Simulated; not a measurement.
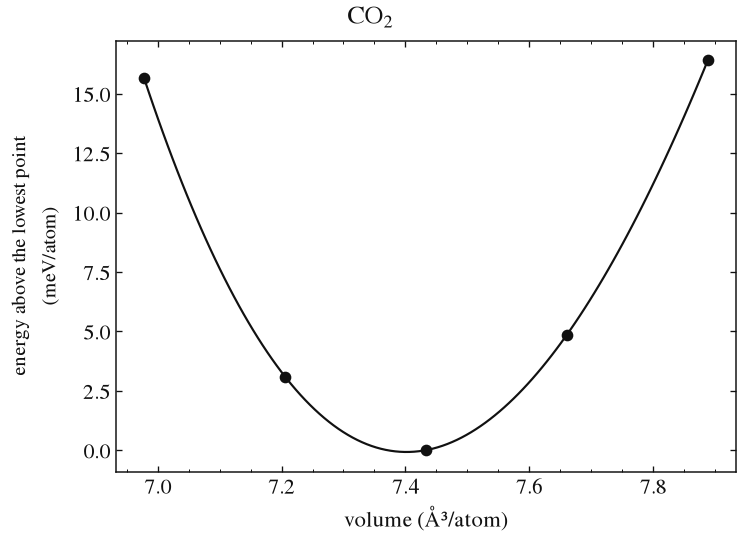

The plot gives the computed energy above the lowest point against volume for CO₂, space group Fm-3m (No. 225) (one of a set of cubic test structures, which need not be the stable phase).

Method: equation of state of a cubic crystal from periodic Kohn-Sham density functional theory without spin, third-order Birch-Murnaghan fit to the free energies; pressure of the converged LAPW basis (development build). Level: r2SCAN.

| setting | value |
| --- | --- |
| structure type | fluorite |
| atoms in cell | 3 |
| space group number | 225 |
| lattice centring | face-centred primitive |
| k mesh | 13×13×13 |
| occupation method | Fermi–Dirac |
| occupation width | 0.1 eV |
| datasets | all-electron LAPW |
| density tolerance | 1e−09 eV |
| bands | 15 |
| nucleus | point |
| search for lower states | default |

From this curve and the settings, what does the calculation give for the pressure at the same points?

The pressure falls from 12.6 GPa at volume 6.9781 Å³/atom to −10.2 GPa at 7.8883 Å³/atom, and changes sign near 7.40 Å³/atom.

```
volume (Å³/atom)  pressure (GPa)
          6.9781            12.6
          7.2056             5.3
          7.4332            -0.8
          7.6607            -5.9
          7.8883           -10.2
```

Caveats: cubic model structure, not the ambient form.
